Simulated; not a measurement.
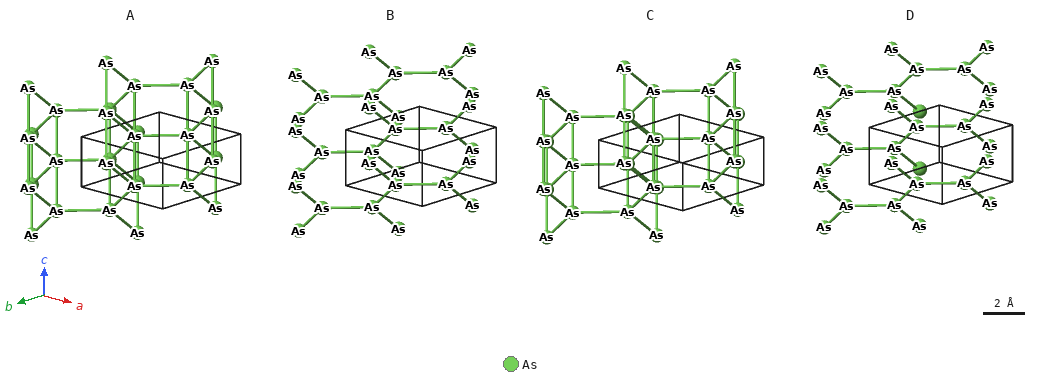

4 geometries from one relaxation of solid As (a generated structure, set up in P6/mmm) (coarse preliminary run), in shuffled order. A ball-and-stick model of the cell of the calculation, repeated 1 × 2 × 2 with one cell outlined, seen from a free direction.

Computed with DFT PBE, scalar-relativistic, plane waves, PAW. Settings: plane-wave cutoff 420 eV; k-point mesh 6 × 6 × 6; occupations gaussian; smearing width 0.1 eV; no spin polarisation; cell and atoms relaxed; force threshold 0.04 eV/Å; at most 70 steps.

Question: Order the frames from highest to lowest energy.

Answer: D, B, A, C. They are steps 0, 1, 3, 10, at +1.008 eV per cell of the calculation, +0.462 eV per cell of the calculation, +0.123 eV per cell of the calculation relative to the last. No atom moves by more than 0.005 Å relative to the cell. The drawn cell changes as follows: a = b 4.055 → 4.672 Å (+15.2 %), c 3.249 → 2.721 Å (−16.3 %); the volume changes by +11.2 %. Among the contacts that change: As–As 3.249 → 2.721 Å, As–As 2.341 → 2.698 Å. The space group stays P6/mmm (No. 191). The energy falls by 1.008 eV per cell of the calculation in 7 accepted moves (10 points after the start). All forces vanish by symmetry, so only the cell relaxes. Pressure: 15.19 GPa at the start and 0.08 GPa at the end. The line search rejected the trial step at point 5 of the run, counted from 0. The SCF was repeated twice at an unchanged geometry on a basis and grid sized afresh for the cell, which shifted the energy by 12.4 meV per cell of the calculation at most.

Timing: the PBE cell relaxation behind this (2 atoms in its input) took 9.1 s of wall time on one thread of Intel Xeon 6975P-C (Granite Rapids), with a peak memory of 0.37 GiB. Launch command: `dft run input.yaml --threads 1 --pin off --max-ram 2048MiB --backend cpu --events-out ev --progress --plain --runs-dir out`. The host was shared, and the program was a development build.
